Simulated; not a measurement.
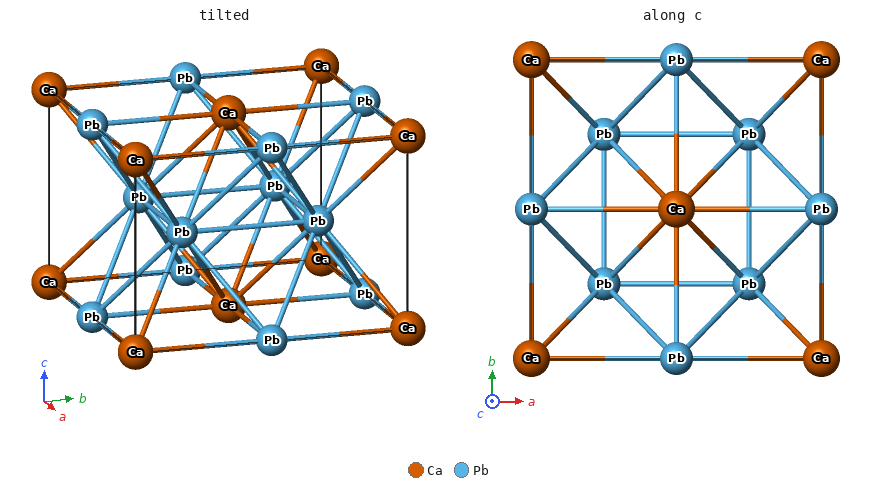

View slightly off an axis and along the c axis, drawn as a ball-and-stick model. The outline marks the conventional unit cell.

Lattice: a = 6.92 Å, b = 7.13 Å, c = 4.97 Å, α = 90.00°, β = 90.00°, γ = 90.00°.

Connected in the drawing: Ca–Pb up to 3.93 Å, Pb–Pb up to 3.56 Å (cut-off distances).

> What ratio of elements does the structure have?

CaPb3. The cell holds 2 Ca, 6 Pb, counting shared atoms by their share.

> State the lattice type.

Base-centred orthorhombic.

> Which of the 230 space groups is it?

Cmmm (No. 65), with Ca on 2a, Pb on 4f and Pb on 2b.

The structure comes from a structure type known for this compound. The cell was then strained or its atoms displaced on purpose. It went into a calculation with the program.

Time and hardware: the PBE single point behind this (4 atoms in its input) needed 11 s (wall time) on 2 threads of Arm Neoverse V1, with a peak memory of 0.57 GiB. The host was shared with other jobs. The program was a development build.
